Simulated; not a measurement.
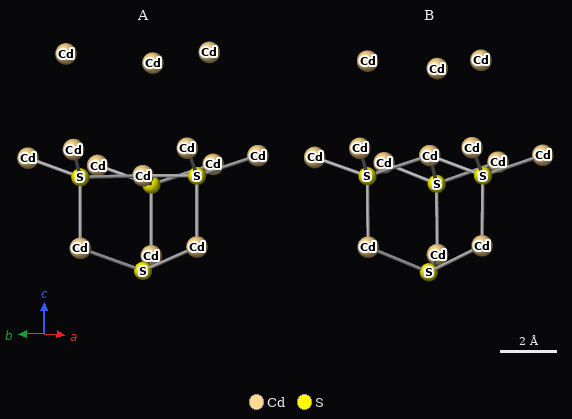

Two geometries of a defect cell of composition Cd48S47 (cell charge +2), drawn at one scale. One is the start of a relaxation, the other its converged end. A ball-and-stick model of the atoms within 4.2 Å of the atom that moves most (axes of the cell of the calculation (origin shifted)), seen from a free direction.

All numbers below come from DFT, PBEsol, PAW, plane waves. (plane-wave cutoff 420 eV; k-point mesh 1 × 1 × 1; mesh shifted by (0.25, 0.25, 0.25); no spin polarisation; atoms relaxed in a fixed cell; force threshold 0.03 eV/Å; at most 80 steps)

### Which geometry has the lower energy?

Structure A is the relaxed one. Over 5 geometry steps the energy falls by 1.942 eV per cell of the calculation. Largest force component: 1.2 eV/Å at the start, 0.018 eV/Å at the end. A Cd atom moves most: 0.72 Å along −c. Largest moves by element: Cd 0.72 Å, S 0.11 Å. The cell stays as it was. Some distances before and after: Cd–S 2.563 → 2.442 Å, Cd–S 2.524 → 2.441 Å, Cd–S 2.460 → 2.522 Å, Cd–S 2.511 → 2.543 Å. Bond angles that change, for instance: Cd–S–Cd 108.8° → 93.0°, Cd–S–Cd 108.2° → 93.0°, S–Cd–S 108.3° → 119.3°. Cost: 8.4 s on 1 × NVIDIA GB200 with 8 threads of Arm Neoverse-V2, peak memory 2.3 GiB.

Limits of the set-up: the cell is charged, on a uniform background, and energies carry no finite-size correction.
